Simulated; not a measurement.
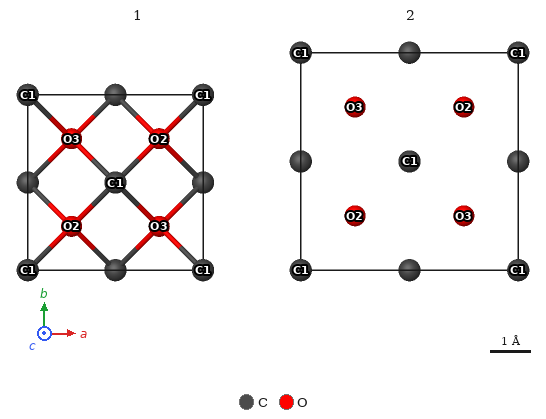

Two geometries of solid CO₂ (built on the CaF2-225 type type), drawn at one scale. One is the start of a relaxation, the other its converged end. The picture is a ball-and-stick view of the conventional cell (4 times the calculation's cell), seen along the c axis. Lengths and directions refer to the drawn axes.

Computed with DFT, PBEsol, plane waves, PAW. (plane-wave cutoff 420 eV; k-point mesh 6 × 6 × 6; occupations fermi dirac; smearing width 0.03 eV; no spin polarisation; cell and atoms relaxed; force threshold 0.01 eV/Å; at most 120 steps)

Which of the two is the end point?

Answer. Structure 1 is the relaxed one. No atom moves by more than 0.005 Å relative to the cell. The drawn cell changes as follows: a = b = c 5.497 → 4.431 Å (−19.4 %); the volume changes by −47.6 %. Some distances before and after: C1–O2 2.380 → 1.919 Å. The space group stays Fm-3m (No. 225). Over 9 accepted moves (12 points after the start) the energy falls by 3.195 eV per cell of the calculation. All forces vanish by symmetry, so only the cell relaxes. Pressure: −27.73 GPa at the start and 0.00 GPa at the end. At 3 points the geometry stayed and the basis and grid were re-selected for the new cell (energy shift of 12.7 meV per cell of the calculation at most each time). Cost: 5.2 s on 2 threads of Intel(R) Xeon(R) Platinum 8488C (Sapphire Rapids), on a shared host, peak memory 0.35 GiB.
